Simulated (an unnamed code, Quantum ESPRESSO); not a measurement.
# 1T-GeCl2, 1 layer: capacitance across a vacuum gap, part 2 of 5

How does the Fermi level of 1T-GeCl2, 1 layer move as charge is added against a counter-electrode?

Quantum ESPRESSO 7.5; plane-wave DFT, PBE, GBRV ultrasoft pseudopotentials; geometry by the unnamed code with PAW datasets.

So far: The structure; Relaxation with the unnamed code.

## (3) Ground state: charge -0.024 e

ESM with bc3 puts vacuum below and a metal electrode at the cell's upper end, z = c/2, which holds the counter charge and sets the zero of potential. tot_charge counts missing electrons, so a negative value adds electrons. The energies and forces that the log prints for charged cells are not used here.

Level of this step: plane-wave DFT, PBE, GBRV ultrasoft pseudopotentials (Quantum ESPRESSO 7.5).

The input, q0.in:

```
&control
  prefix = 'q0'
  outdir = './out'
  pseudo_dir = './pseudo'
  calculation = 'scf'
  tprnfor = .true.
/
&system
  ibrav = 0
  nat = 3
  ntyp = 2
  ecutwfc = 40
  ecutrho = 200
  occupations = 'smearing'
  smearing = 'fd'
  degauss = 0.004
  assume_isolated = 'esm'
  esm_bc = 'bc3'
  tot_charge = -0.024
/
&electrons
  conv_thr = 1e-08
  mixing_beta = 0.4
  electron_maxstep = 120
  mixing_mode = 'local-TF'
/
ATOMIC_SPECIES
  Cl  35.4500  cl_pbe_v1.4.uspp.F.UPF
  Ge  72.6300  ge_pbe_v1.4.uspp.F.UPF
CELL_PARAMETERS angstrom
  3.93863104094506 -0.00000000000000 0.00000000000000
  -1.96931552047253 3.41095453759237 -0.00000000000000
  0.00000000000000 -0.00000000000000 18.58830051540000
ATOMIC_POSITIONS crystal
  Cl  0.666666666667 0.333333333333 0.082277051391
  Ge  0.000000000000 0.000000000000 0.161392060352
  Cl  0.333333333333 0.666666666667 0.240506626172
K_POINTS automatic
  36 36 1 0 0 0
```

The run is started by

```console
> OMP_NUM_THREADS=1 mpirun -n 4 pw.x -nk 4 -in q0.in > q0.out
```

Log:

```text
Program PWSCF v.7.5 starts
[citation notice left out]

     Parallel version (MPI & OpenMP), running on       4 processor cores
     Number of MPI processes:                 4
     Threads/MPI process:                     1

     MPI processes distributed on     1 nodes
[...]
Current dimensions of program PWSCF are:
     Max number of different atomic species (ntypx) = 10
     Max number of k-points (npk) =  40000
     Max angular momentum in pseudopotentials (lmaxx) =  4
     Message from routine setup:
     using ibrav=0 with symmetry is DISCOURAGED, use correct ibrav instead

     K-points division:     npool     =       4
     Subspace diagonalization in iterative solution of the eigenvalue problem:
     a serial algorithm will be used

     G-vector sticks info
     --------------------
     sticks:   dense  smooth     PW     G-vecs:    dense   smooth      PW
     Sum         757     595    187                80499    57387    9335

     Using Slab Decomposition

     bravais-lattice index     =            0
     lattice parameter (alat)  =       7.4429  a.u.
     unit-cell volume          =    1685.2235 (a.u.)^3
     number of atoms/cell      =            3
     number of atomic types    =            2
     number of electrons       =        28.02
     number of Kohn-Sham states=           18
     kinetic-energy cutoff     =      40.0000  Ry
     charge density cutoff     =     200.0000  Ry
     scf convergence threshold =      1.0E-08
     mixing beta               =       0.4000
     number of iterations used =            8  local-TF  mixing
     Exchange-correlation=  SLA  PW   PBX  PBC
                           (   1   4   3   4   0   0   0)

     Effective Screening Medium Method
     =================================
     Boundary Conditions: Vacuum-Slab-Metal
     total charge in unit cell        =  -0.0240
     grid points for fit at edges     =        4

     celldm(1)=   7.442934  celldm(2)=   0.000000  celldm(3)=   0.000000
     celldm(4)=   0.000000  celldm(5)=   0.000000  celldm(6)=   0.000000

     crystal axes: (cart. coord. in units of alat)
               a(1) = (   1.000000  -0.000000   0.000000 )
               a(2) = (  -0.500000   0.866025  -0.000000 )
               a(3) = (   0.000000  -0.000000   4.719483 )

     reciprocal axes: (cart. coord. in units 2 pi/alat)
               b(1) = (  1.000000  0.577350  0.000000 )
               b(2) = (  0.000000  1.154701  0.000000 )
               b(3) = (  0.000000  0.000000  0.211888 )

     PseudoPot. # 1 for Cl read from file:
     ./pseudo/cl_pbe_v1.4.uspp.F.UPF
     Pseudo is Ultrasoft + core correction, Zval =  7.0
     Generated by new atomic code, or converted to UPF format
     Using radial grid of  909 points,  6 beta functions with:
                l(1) =   0
                l(2) =   0
                l(3) =   1
                l(4) =   1
                l(5) =   2
                l(6) =   2
     Q(r) pseudized with  8 coefficients,  rinner =    1.300   1.300   1.300
                                                       1.300   1.300

     PseudoPot. # 2 for Ge read from file:
     ./pseudo/ge_pbe_v1.4.uspp.F.UPF
     Pseudo is Ultrasoft + core correction, Zval = 14.0
     Generated by new atomic code, or converted to UPF format
     Using radial grid of  873 points,  6 beta functions with:
                l(1) =   0
                l(2) =   0
                l(3) =   1
                l(4) =   1
                l(5) =   2
                l(6) =   2
     Q(r) pseudized with  8 coefficients,  rinner =    1.400   1.400   1.400
                                                       1.400   1.400

     atomic species   valence    mass     pseudopotential
     Cl                7.00    35.45000     Cl( 1.00)
     Ge               14.00    72.63000     Ge( 1.00)

      6 Sym. Ops. (no inversion) found

   Cartesian axes

     site n.     atom                  positions (alat units)
         1        Cl     tau(   1) = (   0.5000000   0.2886751   0.3883051  )
         2        Ge     tau(   2) = (   0.0000000   0.0000000   0.7616870  )
         3        Cl     tau(   3) = (  -0.0000000   0.5773503   1.1350668  )

     number of k points=   127  Fermi-Dirac smearing, width (Ry)=  0.0040

     Number of k-points >= 100: set verbosity='high' to print them.

     Dense  grid:    80499 G-vectors     FFT dimensions: (  36,  36, 160)

     Smooth grid:    57387 G-vectors     FFT dimensions: (  30,  30, 144)

     Initial potential from superposition of free atoms

     starting charge      27.9991, renormalised to      28.0240

     negative rho (up, down):  2.919E-02 0.000E+00
     Starting wfcs are   17 randomized atomic wfcs +    1 random wfcs

     Self-consistent Calculation

     iteration #  1     ecut=    40.00 Ry     beta= 0.40
     Davidson diagonalization with overlap
     c_bands:  1 eigenvalues not converged
     c_bands:  1 eigenvalues not converged
     ethr =  1.00E-02,  avg # of iterations = 17.9

     Threshold (ethr) on eigenvalues was too large:
     Diagonalizing with lowered threshold

     Davidson diagonalization with overlap
     ethr =  5.92E-04,  avg # of iterations =  4.0

     negative rho (up, down):  3.108E-02 0.000E+00

     total energy              =    -280.39780348 Ry
     estimated scf accuracy    <       0.15714652 Ry

     iteration #  2     ecut=    40.00 Ry     beta= 0.40
[...]
negative rho (up, down):  3.709E-02 0.000E+00

[...]
total energy              =    -280.36207651 Ry
     estimated scf accuracy    <       0.08403940 Ry

     iteration #  3     ecut=    40.00 Ry     beta= 0.40
[...]
c_bands:  1 eigenvalues not converged
     c_bands:  1 eigenvalues not converged
     c_bands:  1 eigenvalues not converged
     c_bands:  1 eigenvalues not converged
     c_bands:  1 eigenvalues not converged
     c_bands:  1 eigenvalues not converged
     c_bands:  1 eigenvalues not converged
     c_bands:  1 eigenvalues not converged
     c_bands:  1 eigenvalues not converged
     c_bands:  1 eigenvalues not converged
     c_bands:  1 eigenvalues not converged
[...]
negative rho (up, down):  3.462E-02 0.000E+00

[...]
total energy              =    -280.39968682 Ry
[...]
c_bands:  1 eigenvalues not converged
     c_bands:  2 eigenvalues not converged
     c_bands:  1 eigenvalues not converged
     c_bands:  1 eigenvalues not converged
     c_bands:  1 eigenvalues not converged
     c_bands:  1 eigenvalues not converged
     c_bands:  1 eigenvalues not converged
     c_bands:  1 eigenvalues not converged
     c_bands:  1 eigenvalues not converged
     c_bands:  1 eigenvalues not converged
     c_bands:  1 eigenvalues not converged
     c_bands:  1 eigenvalues not converged
     c_bands:  1 eigenvalues not converged
     c_bands:  1 eigenvalues not converged
     c_bands:  1 eigenvalues not converged
     c_bands:  1 eigenvalues not converged
     c_bands:  1 eigenvalues not converged
     c_bands:  1 eigenvalues not converged
     c_bands:  1 eigenvalues not converged
[...]
negative rho (up, down):  3.249E-02 0.000E+00

[...]
total energy              =    -280.40843468 Ry
     estimated scf accuracy    <       0.00166088 Ry

     iteration #  8     ecut=    40.00 Ry     beta= 0.40
[...]
c_bands:  1 eigenvalues not converged
     c_bands:  1 eigenvalues not converged
     c_bands:  1 eigenvalues not converged
[...]
negative rho (up, down):  3.251E-02 0.000E+00

[...]
total energy              =    -280.40840464 Ry
     estimated scf accuracy    <       0.00066239 Ry

     iteration #  9     ecut=    40.00 Ry     beta= 0.40
[...]
c_bands:  1 eigenvalues not converged
[...]
negative rho (up, down):  3.193E-02 0.000E+00

[...]
total energy              =    -280.40893458 Ry
     estimated scf accuracy    <       0.00021806 Ry

     iteration # 10     ecut=    40.00 Ry     beta= 0.40
[...]
c_bands:  1 eigenvalues not converged
[...]
negative rho (up, down):  3.141E-02 0.000E+00

[...]
total energy              =    -280.40914975 Ry
     estimated scf accuracy    <       0.00002216 Ry

     iteration # 11     ecut=    40.00 Ry     beta= 0.40
[...]
c_bands:  1 eigenvalues not converged
     c_bands:  1 eigenvalues not converged
[...]
negative rho (up, down):  3.009E-02 0.000E+00

[...]
total energy              =    -280.40922945 Ry
     estimated scf accuracy    <       0.00004973 Ry

     iteration # 12     ecut=    40.00 Ry     beta= 0.40
[...]
c_bands:  1 eigenvalues not converged
     c_bands:  1 eigenvalues not converged
[...]
negative rho (up, down):  2.894E-02 0.000E+00

[...]
total energy              =    -280.40929750 Ry
     estimated scf accuracy    <       0.00002937 Ry

     iteration # 13     ecut=    40.00 Ry     beta= 0.40
[...]
c_bands:  1 eigenvalues not converged
     c_bands:  1 eigenvalues not converged
     c_bands:  1 eigenvalues not converged
     c_bands:  1 eigenvalues not converged
     c_bands:  1 eigenvalues not converged
     c_bands:  1 eigenvalues not converged
     c_bands:  1 eigenvalues not converged
     c_bands:  1 eigenvalues not converged
     c_bands:  1 eigenvalues not converged
     c_bands:  1 eigenvalues not converged
     c_bands:  1 eigenvalues not converged
     c_bands:  1 eigenvalues not converged
     c_bands:  1 eigenvalues not converged
     c_bands:  1 eigenvalues not converged
     c_bands:  1 eigenvalues not converged
     c_bands:  1 eigenvalues not converged
[...]
negative rho (up, down):  2.897E-02 0.000E+00

[...]
total energy              =    -280.40925409 Ry
     estimated scf accuracy    <       0.00000692 Ry

     iteration # 14     ecut=    40.00 Ry     beta= 0.40
[...]
negative rho (up, down):  2.868E-02 0.000E+00

[...]
total energy              =    -280.40903012 Ry
     estimated scf accuracy    <       0.00000776 Ry

     iteration # 15     ecut=    40.00 Ry     beta= 0.40
[...]
c_bands:  1 eigenvalues not converged
[...]
negative rho (up, down):  2.843E-02 0.000E+00

[...]
total energy              =    -280.40911693 Ry
     estimated scf accuracy    <       0.00001852 Ry

     iteration # 16     ecut=    40.00 Ry     beta= 0.40
[...]
negative rho (up, down):  2.844E-02 0.000E+00

[...]
total energy              =    -280.40913753 Ry
     estimated scf accuracy    <       0.00000241 Ry

     iteration # 17     ecut=    40.00 Ry     beta= 0.40
[...]
negative rho (up, down):  2.848E-02 0.000E+00

[...]
total energy              =    -280.40915195 Ry
     estimated scf accuracy    <       0.00000174 Ry

     iteration # 18     ecut=    40.00 Ry     beta= 0.40
[...]
negative rho (up, down):  2.842E-02 0.000E+00

[...]
total energy              =    -280.40915041 Ry
     estimated scf accuracy    <       0.00000053 Ry

     iteration # 19     ecut=    40.00 Ry     beta= 0.40
[...]
negative rho (up, down):  2.842E-02 0.000E+00

[...]
total energy              =    -280.40915726 Ry
     estimated scf accuracy    <       0.00000066 Ry

     iteration # 20     ecut=    40.00 Ry     beta= 0.40
[...]
negative rho (up, down):  2.843E-02 0.000E+00

[...]
total energy              =    -280.40916344 Ry
     estimated scf accuracy    <       0.00000037 Ry

     iteration # 21     ecut=    40.00 Ry     beta= 0.40
[...]
negative rho (up, down):  2.845E-02 0.000E+00

[...]
total energy              =    -280.40916833 Ry
     estimated scf accuracy    <       0.00000016 Ry

     iteration # 22     ecut=    40.00 Ry     beta= 0.40
[...]
negative rho (up, down):  2.845E-02 0.000E+00

[...]
total energy              =    -280.40916396 Ry
     estimated scf accuracy    <       0.00000002 Ry

     iteration # 23     ecut=    40.00 Ry     beta= 0.40
[...]
negative rho (up, down):  2.844E-02 0.000E+00

[...]
End of self-consistent calculation

     Number of k-points >= 100: set verbosity='high' to print the bands.

     the Fermi energy is    -2.9946 ev

!    total energy              =    -280.40915892 Ry
     estimated scf accuracy    <          3.3E-09 Ry
     smearing contrib. (-TS)   =      -0.00014284 Ry
     internal energy E=F+TS    =    -280.40901608 Ry

     The total energy is F=E-TS. E is the sum of the following terms:
     one-electron contribution =   -4528.48353842 Ry
     hartree contribution      =    2272.40568968 Ry
     xc contribution           =     -77.00189180 Ry
     ewald contribution        =    2052.67072446 Ry

     convergence has been achieved in  23 iterations

     negative rho (up, down):  2.844E-02 0.000E+00

     Forces acting on atoms (cartesian axes, Ry/au):

     atom    1 type  1   force =     0.00000000    0.00000000    0.00138631
     atom    2 type  2   force =     0.00000000    0.00000000   -0.00298476
     atom    3 type  1   force =     0.00000000    0.00000000    0.00166056

     Total force =     0.003686     Total SCF correction =     0.000109

[...]
=------------------------------------------------------------------------------=
   JOB DONE.
=------------------------------------------------------------------------------=
[...]
```

Numbers from this step:

* Fermi energy: -2.995 eV
* vacuum line at the lower end of the cell, over the Fermi level: 4.347 eV
* slope of the potential above: -0.3220 eV/Å
* vacuum line at the upper end of the cell, over the Fermi level: 2.995 eV

The potential energy, planar mean oscillates, so the rows of the table below give means over windows of 2 Å about each position, cut where the curve ends. Its maxima inside the range that stand out by 2 % of the span (Å: eV): 2.2: -3.79, 3.8: -3.86, 6.3: 3.88. Its minima: 1.5: -10.1, 3.0: -7.19, 4.4: -10.2.

Electrostatic potential energy of an electron; zero at the Fermi level. Table of potential energy, planar mean by z; means over each step:

```csv
z (Å),"potential energy, planar mean (eV)"
-8,4.35
-6,4.35
-4,4.35
-2,4.35
0,3.47
2,-6.39
4,-6.45
6,3.16
8,3.41
```

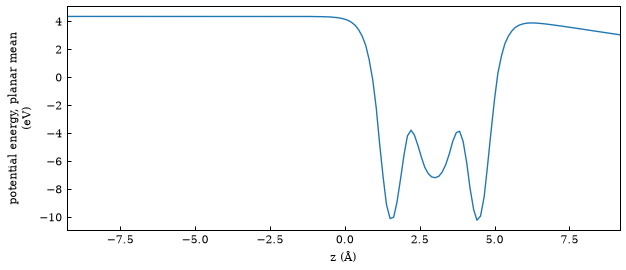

Potential energy, planar mean against z.

Routines nest.

```csv
routine,calls
PWSCF,1
electrons,1
c_bands,24
cegterg,768
h_psi,6780
fftw,104420
vloc_psi,6780
sum_band,24
calbec,7676
add_vuspsi,6780
s_psi,6780
h_psi:calbec,6780
mix_rho,24
ffts,2754
```

The run needed 23 iterations to bring the estimated error under 1e-08 Ry.

Inside the slab this potential holds the local part of the pseudopotentials, which can be repulsive at the nuclei; only its value in the vacuum has a meaning of its own.

Gauss's law asks for a slope of 180.95 q/A = -0.323 eV/Å in the gap; the run gives -0.322.

## (4) Ground state: charge -0.012 e

The charge is stepped; where the run before has converged, its density is the start.

q1.in is the input of step 3 with these lines changed:

```diff
@@ -1,3 +1,3 @@
 &control
-  prefix = 'q0'
+  prefix = 'q1'
   outdir = './out'
@@ -18,3 +18,3 @@
   esm_bc = 'bc3'
-  tot_charge = -0.024
+  tot_charge = -0.012
 /
@@ -25,2 +25,3 @@
   mixing_mode = 'local-TF'
+  startingpot = 'file'
 /
```

The run is started by

```console
> cp -r out/q0.save out/q1.save
> OMP_NUM_THREADS=1 mpirun -n 4 pw.x -nk 4 -in q1.in > q1.out
```

Log:

```text
[banner, memory and clock lines left out]
Program PWSCF v.7.5 starts
[...]
Message from routine setup:
[...]
number of electrons       =        28.01
     number of Kohn-Sham states=           18
     kinetic-energy cutoff     =      40.0000  Ry
     charge density cutoff     =     200.0000  Ry
[...]
number of k points=   127  Fermi-Dirac smearing, width (Ry)=  0.0040
[...]
Dense  grid:    80499 G-vectors     FFT dimensions: (  36,  36, 160)
[...]
The initial density is read from file :
[...]
negative rho (up, down):  2.842E-02 0.000E+00
     Starting wfcs are   17 randomized atomic wfcs +    1 random wfcs
[...]
negative rho (up, down):  2.849E-02 0.000E+00
[...]
estimated scf accuracy    <       0.00195032 Ry
[...]
negative rho (up, down):  2.870E-02 0.000E+00
[...]
estimated scf accuracy    <       0.00114873 Ry
[...]
negative rho (up, down):  2.861E-02 0.000E+00
[...]
estimated scf accuracy    <       0.00010595 Ry
[...]
negative rho (up, down):  2.856E-02 0.000E+00
[...]
estimated scf accuracy    <       0.00006668 Ry
[...]
negative rho (up, down):  2.834E-02 0.000E+00
[...]
estimated scf accuracy    <       0.00003859 Ry
[...]
negative rho (up, down):  2.837E-02 0.000E+00
[...]
estimated scf accuracy    <       0.00001654 Ry
[...]
negative rho (up, down):  2.839E-02 0.000E+00
[...]
estimated scf accuracy    <       0.00000663 Ry
[...]
negative rho (up, down):  2.840E-02 0.000E+00
[...]
estimated scf accuracy    <       0.00000244 Ry
[...]
negative rho (up, down):  2.839E-02 0.000E+00
[...]
estimated scf accuracy    <       0.00000037 Ry
[...]
negative rho (up, down):  2.843E-02 0.000E+00
[...]
estimated scf accuracy    <       0.00000019 Ry
[...]
negative rho (up, down):  2.843E-02 0.000E+00
[...]
estimated scf accuracy    <       0.00000022 Ry
[...]
negative rho (up, down):  2.843E-02 0.000E+00
[...]
estimated scf accuracy    <       0.00000006 Ry
[...]
negative rho (up, down):  2.842E-02 0.000E+00
[...]
estimated scf accuracy    <       0.00000001 Ry
[...]
negative rho (up, down):  2.843E-02 0.000E+00
[...]
the Fermi energy is    -3.7253 ev
!    total energy              =    -280.40618745 Ry
     estimated scf accuracy    <          8.9E-09 Ry
     smearing contrib. (-TS)   =      -0.00010195 Ry
     internal energy E=F+TS    =    -280.40608550 Ry
[...]
one-electron contribution =   -4527.11567383 Ry
     hartree contribution      =    2271.03453344 Ry
     xc contribution           =     -76.99566956 Ry
     ewald contribution        =    2052.67072446 Ry
     convergence has been achieved in  14 iterations
     negative rho (up, down):  2.843E-02 0.000E+00
[...]
Total force =     0.001640     Total SCF correction =     0.000390
[...]
```

This step gave:

* Fermi energy: -3.725 eV
* vacuum line at the lower end of the cell, over the Fermi level: 4.405 eV
* slope of the potential above: -0.1609 eV/Å
* vacuum line at the upper end of the cell, over the Fermi level: 3.726 eV

The electrode's potential over the Fermi level goes from 2.995 to 3.726 eV, the far face's from 4.347 to 4.405 eV.

(Continued in part 3 of 5.)

[Logs are printed without paths, hosts, clocks, repeated set-up lines and the standing remarks that a program may print on its own settings, such as how far it seeks lower states.]

[Hosts, paths, dates, database ids (printed as entryN), source tags and the programs' standing remarks are cut or masked in the printed files.]

[Maps of the electrostatic potential energy from the unnamed code leave out the sawtooth potential of an applied field or a dipole correction, so their vacuum need not be flat; planar profiles and work functions include it.]
